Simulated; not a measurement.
Structure (in its standard cell), the input geometry of an electronic-structure calculation (not necessarily at equilibrium); the starting structure was generated, so it need not be a known form of this composition:

```
Cd
1.0
     5.70634    0.00000    0.00000
     0.00000    5.70634    0.00000
     0.00000    0.00000    5.70634
Cd
8
Direct
  0.00000 0.00000 0.00000
  0.50000 0.50000 0.50000
  0.25000 0.00000 0.50000
  0.75000 0.00000 0.50000
  0.50000 0.25000 0.00000
  0.50000 0.75000 0.00000
  0.00000 0.50000 0.25000
  0.00000 0.50000 0.75000
```

What does the kinematic electron diffraction pattern along [211] look like at 100 kV (B = 0.8 Å²)?

Answer. The spots form a rectangular net whose two shortest vectors correspond to d = 4.03 Å and 3.29 Å, 90.0° apart. They are 0 1 -1 (itself too weak to see) and -1 1 1 (itself extinct). The pattern has symmetry 2mm. A glide plane extinguishes reflections such as 1 -1 -1, 1 -3 1, 1 1 -3; reflections such as 0 1 -1, 0 2 -2, 0 3 -3 are allowed by the space group alone, but for these atoms absent or too weak to see.

Strongest reflections with d > 1.21 Å, one of each family (|F|² from tabulated Gaussian fits of the electron scattering factors, times a small damping for the curvature of the Ewald sphere):

```json
{"hkl": "1 0 -2", "d (Å)": "2.552", "I (strongest = 100)": "100"}
{"hkl": "2 -2 -2", "d (Å)": "1.647", "I (strongest = 100)": "46"}
{"hkl": "2 -1 -3", "d (Å)": "1.525", "I (strongest = 100)": "38"}
{"hkl": "2 0 -4", "d (Å)": "1.276", "I (strongest = 100)": "24"}
{"hkl": "1 2 -4", "d (Å)": "1.245", "I (strongest = 100)": "23"}
```

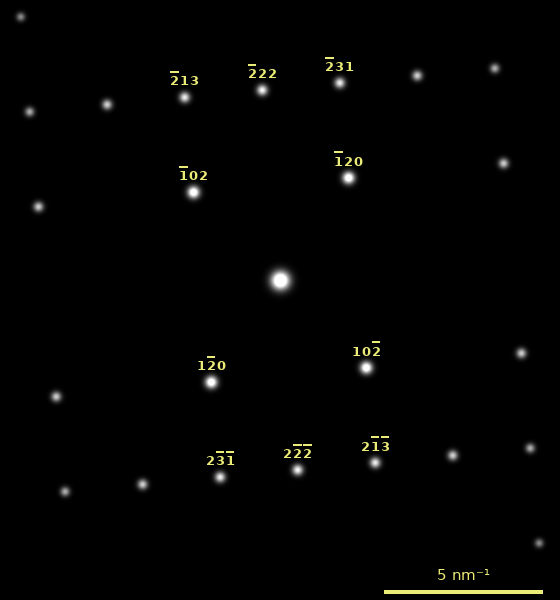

Calculated pattern, seen from the source side with [211] pointing towards the source.

Run time: the calculation behind this (8 atoms in its input) needed 8.3 s (wall time) on 2 threads (processor not recorded). The program was a development build.
